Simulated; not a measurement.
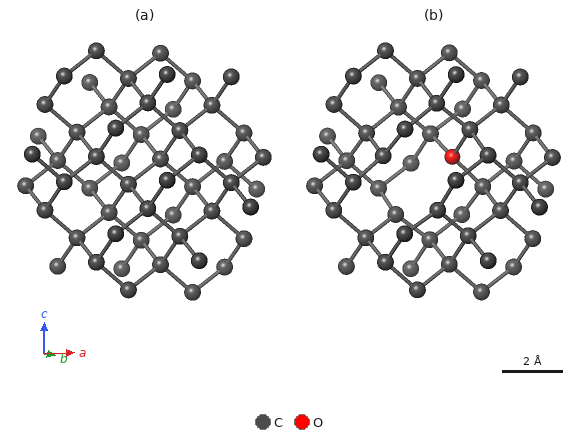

Left: perfect C. Right: the same region with a pair of point defects, after relaxing the atoms in a supercell of 64 sites. A ball-and-stick model of the atoms within 4.6 Å of one point, in a slice 5.0 Å thick across the line of sight, seen from a free direction.

These are results of an electronic-structure code, DFT, HSE06, PAW, plane waves, not measurements. (plane-wave cutoff 420 eV; k-point mesh 1 × 1 × 1; mesh shifted by (0.25, 0.25, 0.25); collinear spin) Fermi-Dirac smearing of 0.01 eV. A uniform background neutralises the charged cell. The axes drawn are those of the host's conventional cell.

Q: Which defect is it?

A: A carbon atom is taken out (a vacancy) and a carbon atom is replaced by oxygen, the two sites 1.5 Å apart.

The charge state of the cell is +1.

Q: How does the lattice respond?

A: Around the empty C site the host had 4 C at 1.54 Å; after relaxation the nearest atoms are 3 C at 1.62 to 1.66 Å, 1 O at 1.67 Å. In the host the C atom has 4 C at 1.54 Å; the O atom ends with 3 C at 1.53 to 1.54 Å. Of the host's atoms, a carbon atom moves furthest from its site, by 0.12 Å. The O atom itself moves about 0.14 Å from where it was put, the exact value depending on how a shift of the host is counted. The cell's net moment is 1.00 μB.

Limits of the set-up: the periodic images lie only 7.1 Å apart, so the values are limited by the cell's size; the cell is charged, on a uniform background, and energies carry no finite-size correction.

The HSE06 relaxation behind this (63 atoms in its input) needed 4 min of wall time on 7 threads of Arm Neoverse V2. Command: `dft run in.yaml --threads 7 --pin off --max-ram 13300MiB --runs-dir r --events-out ev --progress --plain`. The machine was shared, so the time is rough. The program was a development build.
